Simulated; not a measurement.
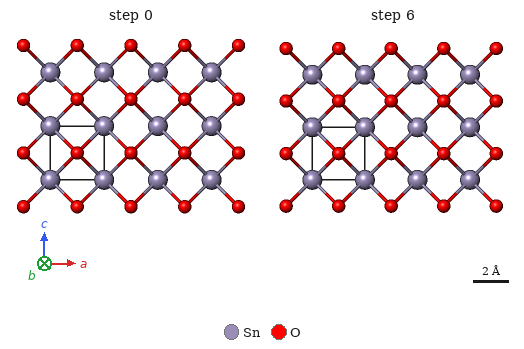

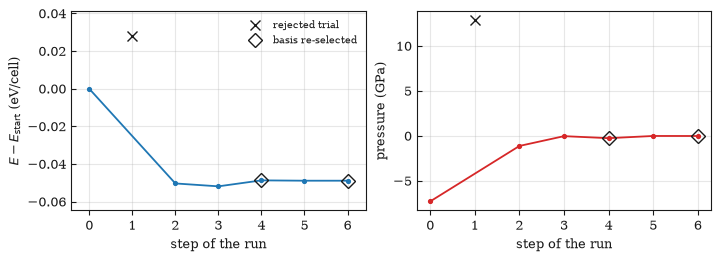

First and last geometry of a relaxation of crystalline SnO (a generated structure, set up in Pm-3m), with the history of the run. A ball-and-stick model of the cell of the calculation, repeated 3 × 1 × 2 with one cell outlined, seen along the b axis.

The run lets cell and atoms move.

All numbers below come from an electronic-structure code, Kohn-Sham DFT of a periodic cell, PBEsol0, built-in PAW.

Input file:
```yaml
crystal:
  lattice:
    - [3.13193, 0.0, 0.0]
    - [0.0, 3.13193, 0.0]
    - [0.0, 0.0, 3.13193]
  atoms:
    - { symbol: Sn, position: [0.0, 0.0, 0.0] }
    - { symbol: O, position: [0.5, 0.5, 0.5] }
hamiltonian:
  xc: { exchange: pbesol, correlation: pbesol, exx: { coeff: 0.25 } }
  pseudopotentials: { kind: paw }
kpoints:
  mp_grid: { grid: [5, 5, 5] }
scf:
  occupations: { method: fermi_dirac, width: 0.05 }
output:
  forces: true
  stress: true
  eigenvalues: true
relax:
  f_tol: 0.01
  max_steps: 40
  cell: { stress_tol: 0.05 }
```

### Did the run converge, and what did it change?

It converged. No atom moves by more than 0.005 Å relative to the cell. The drawn cell changes as follows: a = b = c 3.132 → 3.062 Å (−2.2 %); the volume changes by −6.5 %. Among the contacts that change: O–Sn 2.712 → 2.652 Å. The space group stays Pm-3m (No. 221). After 3 accepted moves (6 points after the start) the energy has fallen by 48.8 meV per cell of the calculation. All forces vanish by symmetry, so only the cell relaxes. The pressure goes from −7.28 to −0.01 GPa. The line search rejected the trial step at point 1 of the run, counted from 0. At 2 points the geometry stayed and the basis and grid were re-selected for the new cell (energy shift of 3.2 meV per cell of the calculation at most each time). At step 1 the optimiser overshot: the energy rose above the start, and later steps came back. The run took 50 s on 1 × NVIDIA H100 80GB HBM3 with 2 threads of AMD EPYC 7R13 Processor (Zen 3), on a shared host, peak memory 1.7 GiB.

```tsv
step	E − E(0), meV/atom	pressure, GPa	volume, Å³/atom	note
0	0.00	-7.28	15.361	
1	14.14	12.84	13.222	rejected
2	-25.15	-1.12	14.511	
3	-25.92	-0.03	14.385	
4	-24.33	-0.25	14.385	same geometry, new basis
5	-24.42	0.00	14.357	
6	-24.42	-0.01	14.357	same geometry, new basis
```
